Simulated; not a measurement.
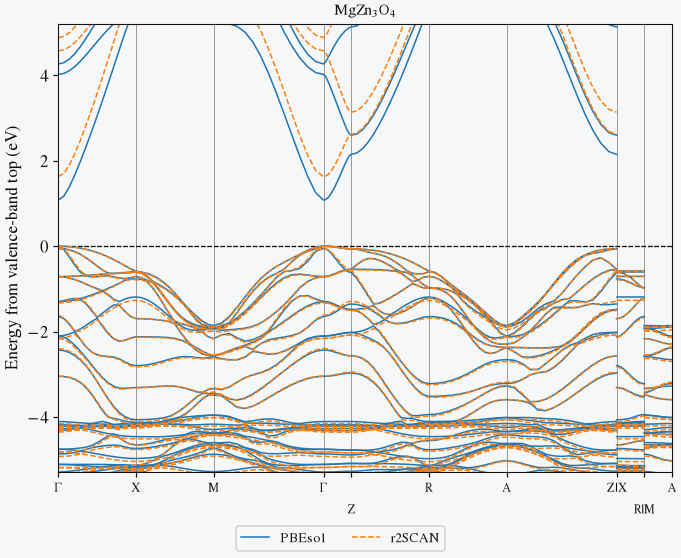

Band structures of MgZn3O4, space group P-4m2, 8 atoms in the cell, by two methods on the same cell. Each is counted from its own valence-band top.

### What changes from one method to the other?

PBEsol gives a gap of 1.08 eV along the path and r2SCAN gives a gap of 1.63 eV along the path. Over the top 3 filled bands the two differ by 0.01 eV on average.

Settings. PBEsol: DFT PBEsol, scalar-relativistic, plane waves, PAW, no spin polarisation, 8×8×4 k mesh, 420 eV cutoff, Gaussian smearing of 0.02 eV. r2SCAN: DFT r2SCAN, scalar-relativistic, plane waves, PAW, no spin polarisation, 8×8×4 k mesh, 500 eV cutoff, Gaussian smearing of 0.02 eV.

The structure is an invented one, so it need not be a known or stable phase.

Run times: of two timed runs behind this (inputs of 8 atoms), the shorter took 1.7 min of wall time and the longer 2.5 min, on one thread of Intel Xeon 6975P-C (Granite Rapids). The hosts were shared, and the program was a development build.
